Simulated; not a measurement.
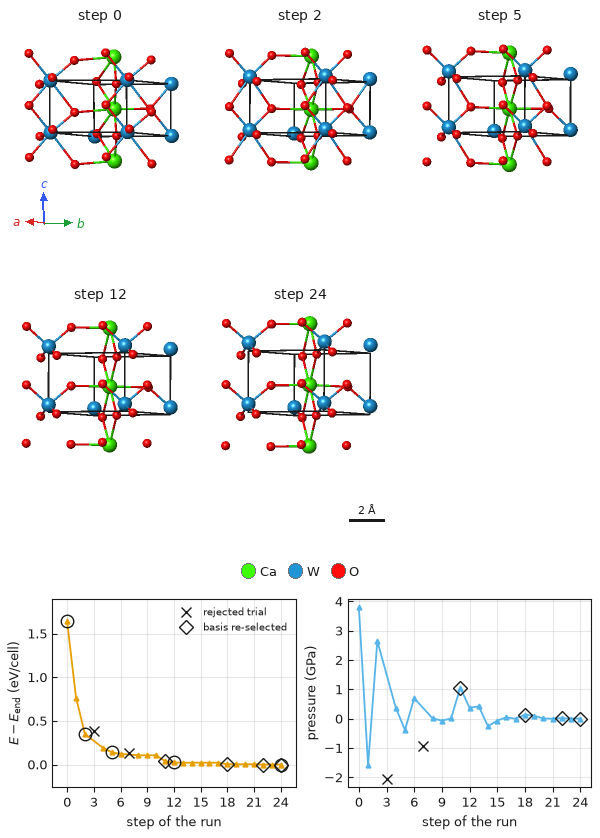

Frames of a relaxation of a crystal of CaWO4 (built on the AlSbO4-65 type type), marked on the history of the run. The picture is a ball-and-stick view of the cell of the calculation, seen from a free direction.

Case: shaken.

The calculation used an electronic-structure code, DFT, PBEsol, plane waves, PAW.

Input file:
```yaml
crystal:
  lattice:
    - [3.421212293, -3.6521017284, 0.0294109013]
    - [3.4677081497, 3.6968348775, -0.0500162903]
    - [-0.0090554679, -0.0335826145, 3.0479636155]
  atoms:
    - { symbol: Ca, position: [0.4868291811, 0.5433716935, 0.4876475351] }
    - { symbol: W, position: [-0.0097760221, 0.0048382142, 0.0024554439] }
    - { symbol: O, position: [0.7495838041, 0.7238873185, -0.0494338702] }
    - { symbol: O, position: [0.8304352777, 0.2265059756, 0.3990200295] }
    - { symbol: O, position: [0.171851302, 0.8302949321, 0.5122294325] }
    - { symbol: O, position: [0.3046181832, 0.2103649608, 0.0325059967] }
kpoints:
  mp_grid: { grid: [4, 4, 6] }
hamiltonian:
  xc: pbesol
scf:
  occupations: { method: fermi_dirac, width: 0.05 }
relax:
  f_tol: 0.01
  cell: {}
  max_steps: 120
```

Command:
```bash
dft run input.yaml --threads 2 --pin off --max-ram 2211MiB --backend cpu --events-out ev --progress --plain --runs-dir out
```

**What happens along the run?**

The atom that moves furthest relative to the cell is W2 (0.48 Å roughly along +c). Largest moves by element: W 0.48 Å, O 0.47 Å, Ca 0.23 Å. Cell: a 5.004 → 4.904 Å (−2.0 %), b 5.069 → 4.904 Å (−3.2 %), c 3.048 → 3.585 Å (+17.6 %), α 91.1° → 90.0°, β 89.3° → 90.0°, γ 93.7° → 98.1°. Volume +10.7 %. Among the contacts that change: W2–O5 1.965 → 2.829 Å, W2–W2 3.048 → 3.585 Å, Ca1–Ca1 3.048 → 3.585 Å, W2–O4 2.349 → 2.829 Å. Near contacts open: W2–O5 (1.96 → 2.83 Å). Among the angles between lasting bonds that change: Ca1–O6–W2 136.7° → 107.9°, O3–W2–O6 162.6° → 136.9°, Ca1–O6–W2 127.6° → 152.8°. The space group (tolerance 0.01 Å) goes from P1 (No. 1) to Cmm2 (No. 35). Over 18 accepted moves (24 points after the start) the energy falls by 1.640 eV per cell of the calculation. The largest force component goes from 3 to 0.0021 eV/Å. Pressure: 3.81 GPa at the start and 0.01 GPa at the end. The line search rejected the trial steps at points 3, 7 of the run, counted from 0. The SCF was repeated 4 times at an unchanged geometry on a basis and grid sized afresh for the cell, which shifted the energy by 66.4 meV per cell of the calculation at most. Energy changes below include the shifts from bases selected anew. From step 0 to 2: O6 moves most (0.37 Å), volume +2.1 %, energy −1.289 eV per cell of the calculation. From step 2 to 5: W2 moves most (0.14 Å), volume +3.6 %, energy −0.211 eV per cell of the calculation. From step 5 to 12: W2 moves most (0.08 Å), volume +2.2 %, energy −0.116 eV per cell of the calculation. From step 12 to 24: W and O atoms move most (0.04 Å), volume +2.5 %, energy −24.4 meV per cell of the calculation.

```csv
step,"E − E(0), meV/atom","largest force component, eV/Å","pressure, GPa","volume, Å³/atom",note
0,0.00,3.0439,3.81,12.857,
1,-145.29,1.6145,-1.58,13.059,
2,-214.83,1.1352,2.66,13.120,
3,-208.35,2.0895,-2.05,13.580,rejected
4,-241.08,0.9931,0.38,13.375,
5,-249.98,0.7523,-0.38,13.587,
6,-252.85,0.9018,0.70,13.659,
7,-252.00,0.3906,-0.93,13.803,rejected
8,-255.49,0.0446,0.01,13.694,
9,-255.60,0.0204,-0.06,13.678,
10,-255.60,0.0056,0.01,13.681,
11,-266.67,0.0061,1.06,13.681,"same geometry, new basis"
12,-269.24,0.0286,0.38,13.882,
13,-269.87,0.1468,0.42,14.047,
14,-269.64,0.0818,-0.25,14.105,
15,-269.74,0.0441,-0.06,14.093,
16,-269.80,0.0121,0.05,14.081,
17,-269.78,0.0003,0.00,14.086,
18,-272.65,0.0022,0.14,14.086,"same geometry, new basis"
19,-272.79,0.0103,0.11,14.137,
20,-272.66,0.0175,0.01,14.205,
21,-272.67,0.0047,0.00,14.205,
22,-273.26,0.0050,0.03,14.205,"same geometry, new basis"
23,-273.19,0.0021,0.00,14.232,
24,-273.32,0.0021,0.01,14.232,"same geometry, new basis"
```

The PBEsol relaxation behind this (6 atoms in its input) took 2.1 min on 2 threads of Arm Neoverse V2, with a peak memory of 0.4 GiB. The host was shared, and the program was a development build.
